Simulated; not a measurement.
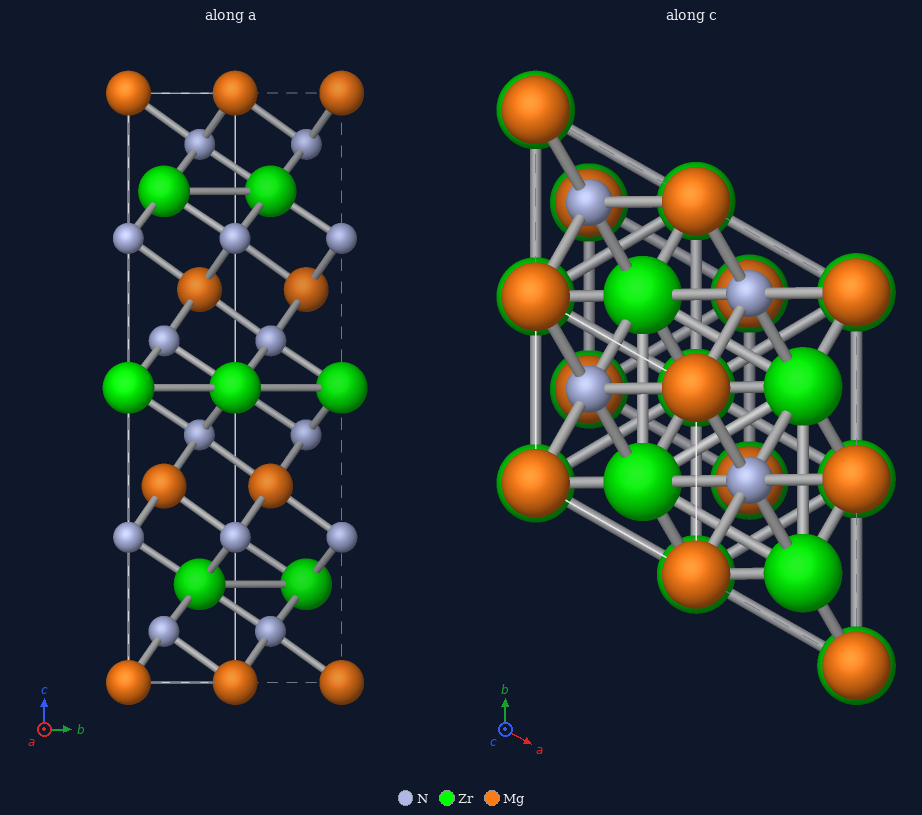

Ball-and-stick drawing of the structure, looking along the a axis and along the c axis. Solid lines give the drawn cell (a repeat of the simulation cell), repeated here 2×2×1 times.

MgZrN₂, a = 3.17 Å, b = 3.20 Å, c = 15.38 Å, α = 90.00°, β = 90.00°, γ = 119.63°.

The calculation used DFT, r2SCAN, plane waves, PAW, with plane waves up to 500 eV, k-points about 0.23 Å⁻¹ apart, no spin polarisation.

Question: Does it come out as a metal, or with a gap?

Answer: A semiconductor at this level, with a gap of 1.34 eV, indirect; the smallest direct gap is 2.33 eV.

Question: State the hydrostatic pressure.

Answer: The computed pressure is 3.2 GPa (compressed: it would expand). The stress isn't hydrostatic: its largest component is 7.0 GPa in size.

Origin of the cell: a structure type filled with these elements by a generator (whether the compound takes this form wasn't checked). The cell was then strained or its atoms displaced on purpose. It was the input of a calculation with the program.

Timing: the r2SCAN single point behind this (4 atoms in its input) took 32 s on 2 threads (processor not recorded). The program was a development build.
